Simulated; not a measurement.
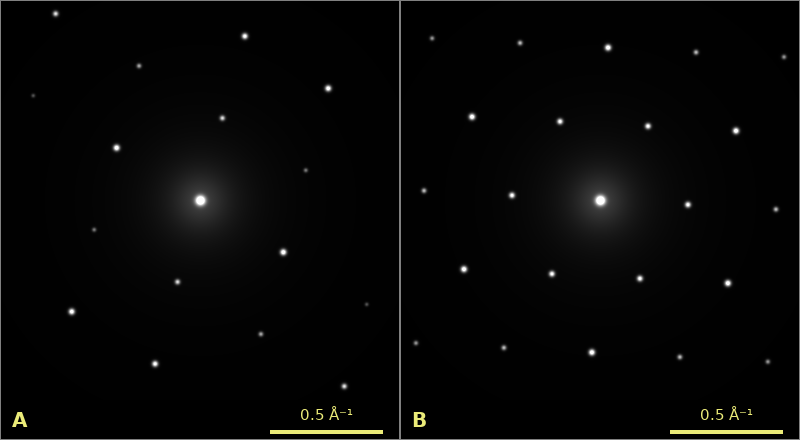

Kinematic electron diffraction patterns (300 kV, B = 0.5 Å², same scale, each along a low-index zone) of two structures of composition Au, each relaxed at zero pressure with DFT PBE, scalar-relativistic, plane waves, PAW.

The structures (standard cells):
1. R-3c (No. 167), a = 9.064 Å, c = 4.718 Å (hexagonal axes), 18 atoms; generated start, possibly hypothetical
2. P6_3/mmc (No. 194), a = 2.913 Å, c = 4.897 Å (hexagonal axes), 2 atoms; generated start, possibly hypothetical

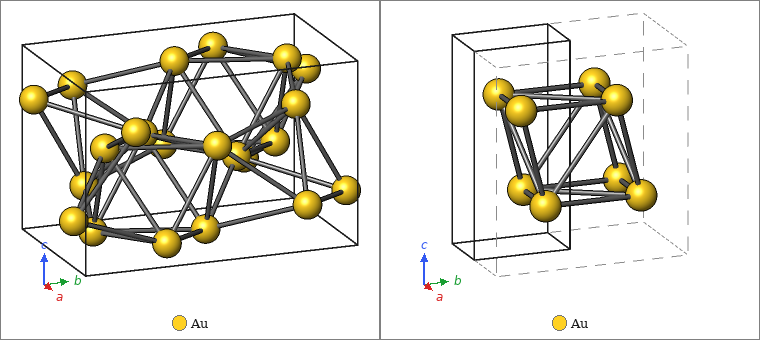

Drawings of the structures 1 to 2, from left to right (each may span several cells).

**Which pattern belongs to which structure, and along which zone?**

A is structure 1 along [100] or an equivalent direction: oblique net of 0 3 0 at d = 2.62 Å and 0 1 2 at d = 2.26 Å, 73.3° apart (some points of this net are extinct or too weak to see). B is structure 2 along [001]: hexagonal net of 1 -1 0 at d = 2.52 Å and 1 0 0 at d = 2.52 Å, 60.0° apart.

**Rank the structures by their computed energy.**

Structure 2 (P6_3/mmc, 17.99 Å³ an atom) is the lowest of these; structure 1 (R-3c, 18.65 Å³ an atom) lies about 52 meV an atom higher. These are static energies at 0 K; other structures, not shown, may lie lower still.

Of two timed runs behind this (PBE cell relaxation; inputs of 2 to 6 atoms), the shorter took 25 s of wall time and the longer 66 s, on 1 to 4 threads (processor not recorded). The program was a development build.
